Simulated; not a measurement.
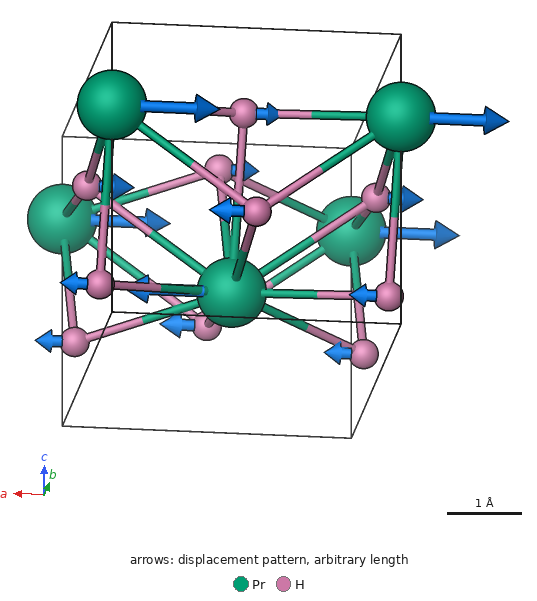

The lowest optical mode of a crystal of PrH₃ (a generated structure), space group Pmmn (No. 59), at the zone centre. The blue arrows give the relative displacements of the atoms. Style: ball-and-stick. Shown: the cell of the calculation, from a free direction.

These are results of DFT PBE, scalar-relativistic, plane waves, PAW; 4f electrons in the core of a trivalent norm-conserving potential, not measurements. (plane-wave cutoff 660 eV; k-point mesh 8 × 6 × 8; occupations fixed; no spin polarisation)

Frequencies are those without the non-analytic (LO–TO) term.

Is this crystal at a minimum with respect to the drawn distortion?

Answer. Yes: this softest mode has a real frequency, and so have all others here. That speaks for this wave vector alone: the rest of the zone isn't judged here. This is the B₂g mode at 114 cm⁻¹, the lowest optical level, Raman-active by symmetry. All motion is along a; atoms of one kind move against one another, with no net shift of any sublattice; it stretches the H–Pr bonds (2.47 Å).

Run time: the PBE phonon run behind this took 31 min of wall time on one thread of Intel Xeon at 2.7 GHz, with a peak memory of 2.2 GiB. The command was `dft run input.yaml --threads 1 --pin off --max-ram 2560MiB --backend cpu --events-out ev --progress --plain --runs-dir out`. The host was shared, and the program was a development build.
